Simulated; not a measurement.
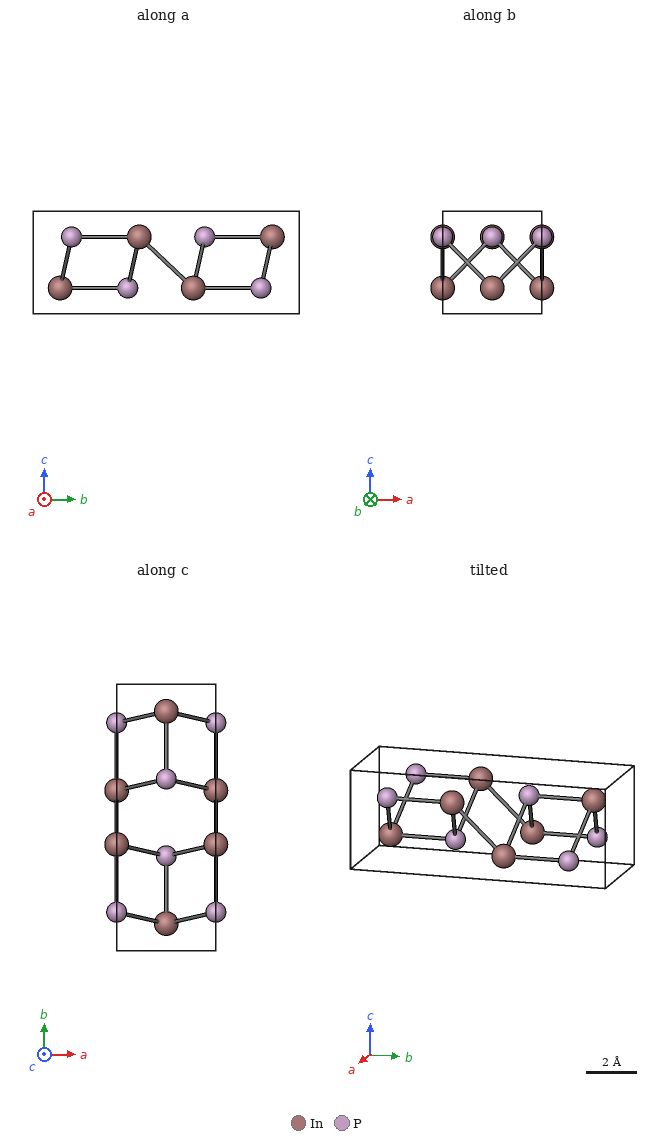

This ball-and-stick model is shown along the a axis, along the b axis, along the c axis and slightly off an axis. Thin lines show the conventional unit cell, with boundary atoms drawn in all their periodic places.

Lattice parameters: a = 4.0142 Å, b = 10.7717 Å, c = 4.1373 Å, α = 90.000°, β = 90.000°, γ = 90.000°.

> Reconstruct the structure as a CIF in P1 with every atom of the cell, with free fractional coordinates to two decimals.

```cif
data_structure
_symmetry_space_group_name_H-M 'P 1'
_symmetry_Int_Tables_number 1
_cell_length_a 4.0142
_cell_length_b 10.7717
_cell_length_c 4.1373
_cell_angle_alpha 90.000
_cell_angle_beta 90.000
_cell_angle_gamma 90.000
_cell_volume 178.90
loop_
_atom_site_label
_atom_site_type_symbol
_atom_site_fract_x
_atom_site_fract_y
_atom_site_fract_z
_atom_site_occupancy
In1 In 0.00 0.40 0.75 1
In2 In 0.50 0.10 0.25 1
P1 P 0.00 0.14 0.75 1
P2 P 0.50 0.36 0.25 1
In3 In 0.50 0.90 0.75 1
In4 In 0.00 0.60 0.25 1
P3 P 0.50 0.64 0.75 1
P4 P 0.00 0.86 0.25 1
```

Shown is a generated cell, made by putting these elements into a known structure type (the compound may or may not exist in this form), as it stood before any relaxation. It was run through an electronic-structure code as a DFT input.

At this level of theory the cell isn't at rest (stretched, at -4 GPa and force components up to 1.2 eV/Å), so its distances can differ from those at equilibrium, the more so the softer the solid.

Timing: the run behind this (4 atoms in its input) needed 45 s (wall time) on one thread (processor not recorded). The program was a development build.
